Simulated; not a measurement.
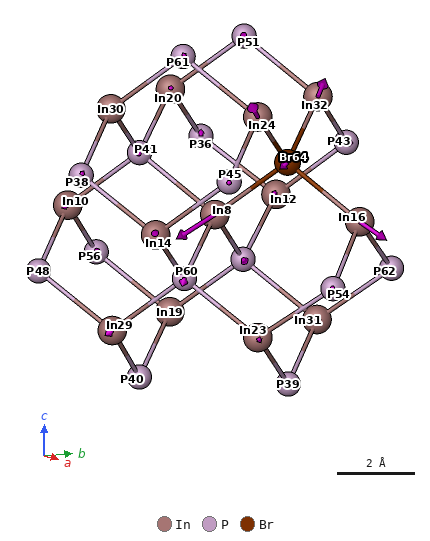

This is a relaxation of a defect cell of composition In₃₂P₃₁Br. The starting structure is drawn; purple arrows show the displacements, 3 times their true length.

The picture is a ball-and-stick view of the atoms within 5.0 Å of the atom that moves most (axes of the cell of the calculation (origin shifted)), seen slightly off an axis.

These are results of DFT, PBEsol, PAW, plane waves, not measurements. Settings: plane-wave cutoff 420 eV; k-point mesh 1 × 1 × 1; mesh shifted by (0.25, 0.25, 0.25); no spin polarisation; atoms relaxed in a fixed cell; force threshold 0.03 eV/Å; at most 80 steps.

Question: What happened in the run?

Answer: The atom that moves furthest is an In atom (0.44 Å along [−1 −1 −1]). By element the largest moves are In 0.44 Å, Br 0.11 Å, P 0.10 Å. The lattice vectors keep their values. Some distances before and after: Br–In 2.530 → 2.868 Å, Br–In 2.512 → 2.835 Å, Br–In 2.550 → 2.836 Å, In–P 2.611 → 2.498 Å. Among the angles between lasting bonds that change: In–P–In 110.6° → 99.3°, In–P–In 109.4° → 99.3°, P–In–Br 110.3° → 100.2°. Over 5 geometry steps the energy falls by 1.602 eV per cell of the calculation. The largest force component goes from 1.8 to 0.012 eV/Å. The run took 4.7 s on 1 × NVIDIA GB200 with 8 threads of Arm Neoverse-V2, peak memory 2 GiB.
